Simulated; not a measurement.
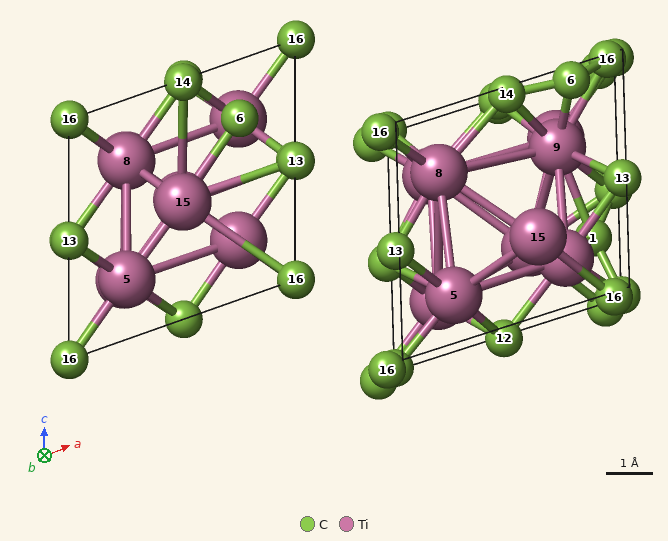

Two geometries of a crystal of TiC (a generated structure, set up in P1) (coarse preliminary run), drawn at one scale. One is the start of a relaxation, the other its converged end. Style: ball-and-stick. Shown: the cell of the calculation, reduced to other axes (origin shifted), along the b axis. Lengths and directions refer to the drawn axes.

The calculation used an electronic-structure code, DFT PBE, scalar-relativistic, plane waves, PAW. Set-up: plane-wave cutoff 420 eV; k-point mesh 3 × 3 × 3; occupations gaussian; smearing width 0.1 eV; no spin polarisation; cell and atoms relaxed; force threshold 0.04 eV/Å; at most 50 steps.

Question: Which geometry has the lower energy?

Answer: The right one is the relaxed one. Case: C and Ti exchanged on 2 pairs of sites drawn at random in a supercell of the crystal. Over 17 accepted moves (19 points after the start) the energy falls by 1615 meV per atom. The largest force component goes from 5.4 to 0.0092 eV/Å. Pressure: 17.76 GPa at the start and 0.08 GPa at the end. At 2 points the geometry stayed and the basis and grid were re-selected for the new cell (energy shift of 2.6 meV per atom at most each time). A Ti atom moves most relative to the cell: 1.77 Å roughly along [3 −2 2]. Largest moves by element: Ti 1.77 Å, C 1.50 Å. The drawn cell changes as follows: a 6.128 → 6.039 Å (−1.4 %), b 6.128 → 6.355 Å (+3.7 %), c 6.128 → 6.031 Å (−1.6 %), α 60.0° → 62.8°, β 60.0° → 63.1°, γ 60.0° → 63.0°; the volume changes by +7.2 %. Near-neighbour distances that change, for instance: Ti–Ti 2.181 → 4.309 Å, C–Ti 4.354 → 2.246 Å, Ti–Ti 4.840 → 2.951 Å, Ti–Ti 3.057 → 4.927 Å. New near contacts form, among them: C–C (2.11 → 1.48 Å), C–C (2.14 → 1.52 Å), C–C (2.15 → 1.47 Å), C–C (2.18 → 1.52 Å). Near contacts open, among them: Ti–Ti (2.14 → 3.90 Å), Ti–Ti (2.18 → 4.31 Å), Ti–Ti (3.06 → 4.93 Å). Bond angles that change, for instance: Ti–C–Ti 90.5° → 78.7°, Ti–C–Ti 89.1° → 78.4°, Ti–C–Ti 178.7° → 168.7°. The space group stays P1 (No. 1).

The PBE cell relaxation behind this (16 atoms in its input) took 4.2 min of wall time on 4 threads of Intel Xeon at 2.5 GHz (Skylake/Cascade Lake), with a peak memory of 0.75 GiB. Launch command: `dft run input.yaml --threads 4 --pin off --max-ram 9216MiB --backend cpu --events-out ev --progress --plain --runs-dir out`. The host was shared, and the program was a development build.
